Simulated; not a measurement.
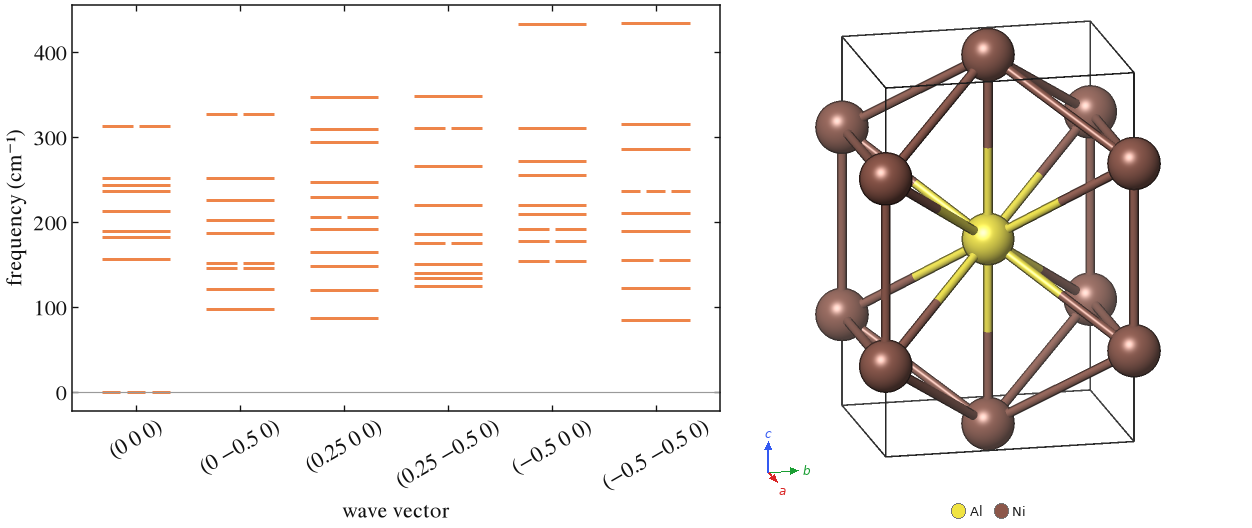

Plotted: phonon frequencies at several wave vectors (in fractions of the reciprocal vectors of the given cell) for AlNi₃, space group Pmmm (No. 47) (cell built by us, not taken from a database). Imaginary frequencies are drawn as negative. The cell is drawn beside the plot.

Starting cell:
```
CELL_PARAMETERS angstrom
2.62344 0.00000 0.00000
0.00000 3.40949 0.00000
0.00000 0.00000 5.12817
ATOMIC_POSITIONS crystal
Al 0.50000 0.50000 0.50000
Ni 0.00000 0.00000 0.75376
Ni 0.00000 0.00000 0.24624
Ni 0.50000 0.50000 0.00000
```

Calculation: harmonic phonon frequencies at the irreducible points of a q mesh with atoms at rest in the given cell, q in fractions of the reciprocal cell vectors, no long-range term at q = 0, imaginary frequencies are negative, the first points where there are many; plane waves with PAW datasets. Level: PBE, no spin polarisation.

wave cutoff 420 eV; k mesh 20×14×10; occupations Fermi–Dirac; smearing width 0.15 eV; pressure 0 GPa; phonon method linear response; q mesh 4×2×1.

What do the frequencies say about stability?

Answer. No frequency is imaginary, so the structure is stable to these displacements at the wave vectors computed.

What is the highest frequency?

Answer. The highest mode among the wave vectors computed lies at 434.3 cm⁻¹, at (−0.5 −0.5 0).

Limits of the calculation: levels loosely converged; metal sensitive to the k mesh; no spin polarisation, a magnetic state may lie lower.

Time and hardware: the PBE phonon run behind this took 68 min of wall time on 4 threads of AMD EPYC (Zen 3), with a peak memory of 4.3 GiB. Command: `dft run input.yaml --threads 4 --pin off --max-ram 8192MiB --backend cpu --events-out ev --progress --plain --runs-dir out`. The host was shared, and the program was a development build.
